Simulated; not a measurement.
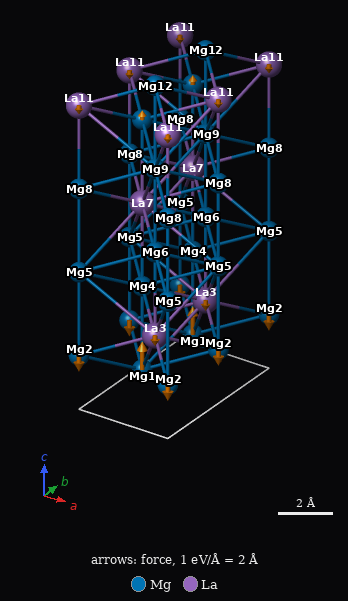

Starting geometry of a slab of composition LaMg$_{3}$ (cut from the Fm-3m phase) with the computed forces as orange arrows. Style: ball-and-stick. Shown: the 1 × 2 repeat of the cell, outlined in the plane, without the vacuum, slightly off an axis.

The slab is the (1 1 1) face of LaMg3.

These are results of an electronic-structure code, DFT PBEsol, scalar-relativistic, plane waves, PAW, not measurements. Settings: plane-wave cutoff 420 eV; k-point mesh 9 × 9 × 1; occupations gaussian; smearing width 0.1 eV; no spin polarisation; dipole correction; atoms relaxed in a fixed cell; force threshold 0.02 eV/Å; at most 60 steps.

Question: Is this structure relaxed? If not, where do the atoms go?

Answer: It isn't relaxed: the largest force vector, on a Mg atom, is 0.55 eV/Å. The atoms end up moving mostly along the starting forces (cosine between the two patterns 0.89). After 5 geometry steps the energy has fallen by 0.140 eV per cell of the calculation. The largest force component goes from 0.55 to 0.0026 eV/Å. The largest move relative to the layer's centre is that of a Mg atom, 0.30 Å along the normal (+c). Largest moves by element: Mg 0.30 Å, La 0.08 Å. The cell doesn't change. Among the contacts that change: Mg–Mg 3.216 → 3.421 Å, Mg–Mg 3.216 → 3.015 Å, La–Mg 3.714 → 3.525 Å, Mg–Mg 3.216 → 3.076 Å. The run took 2.4 min on 4 threads of Arm Neoverse V1, with other jobs on the host, peak memory 1.5 GiB.
